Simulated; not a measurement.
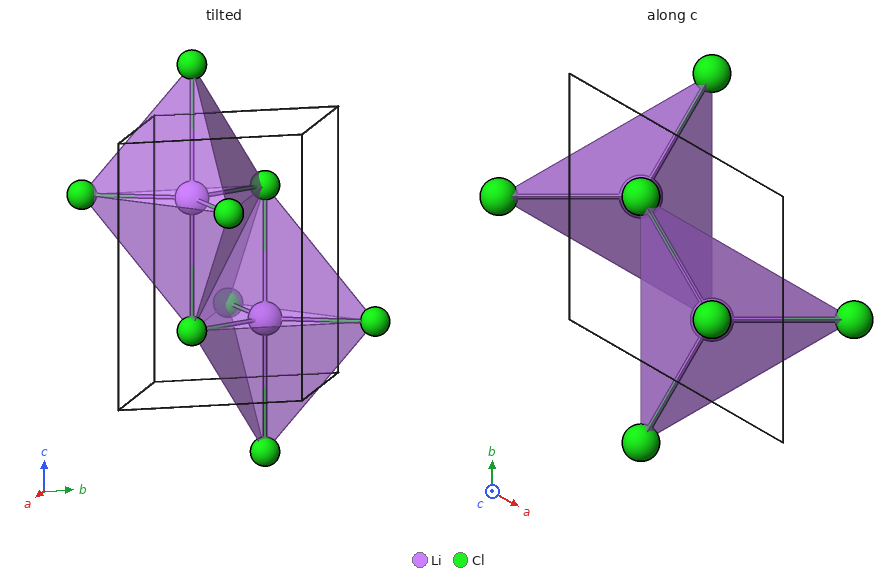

Figure: polyhedral view slightly off an axis and along the c axis. Atoms at the boundary of the conventional unit cell (the box) are drawn once for each face, edge or corner they touch. A few atoms beyond the faces are included.

LiCl, space group P6_3/mmc (No. 194), a = 3.96 Å, b = 3.96 Å, c = 5.49 Å, α = 90.00°, β = 90.00°, γ = 120.00°.

Method used: DFT, r2SCAN, plane waves, PAW. It ran with a cutoff energy of 500 eV, a 12×12×6 grid in reciprocal space, no spin polarisation.

### How large a gap does the method give, if there is one?

An insulator at this level, with a gap of 6.45 eV, direct.

### What is the pressure at this volume?

The computed pressure is 2.3 GPa (compressed: it would expand). The stress isn't hydrostatic: its largest component is 3.5 GPa in size.

Origin of the cell: a structure type filled with these elements by a generator (whether the compound takes this form wasn't checked). The cell was then strained or its atoms displaced on purpose. It was the input of a calculation with the program.

The r2SCAN single point behind this (4 atoms in its input) took 10 s of wall time on 4 threads (processor not recorded). Command: `dft run input.yaml --threads 4 --pin off --max-ram 3686MiB --backend cpu --events-out ev --progress --plain --runs-dir out`. The program was a development build.
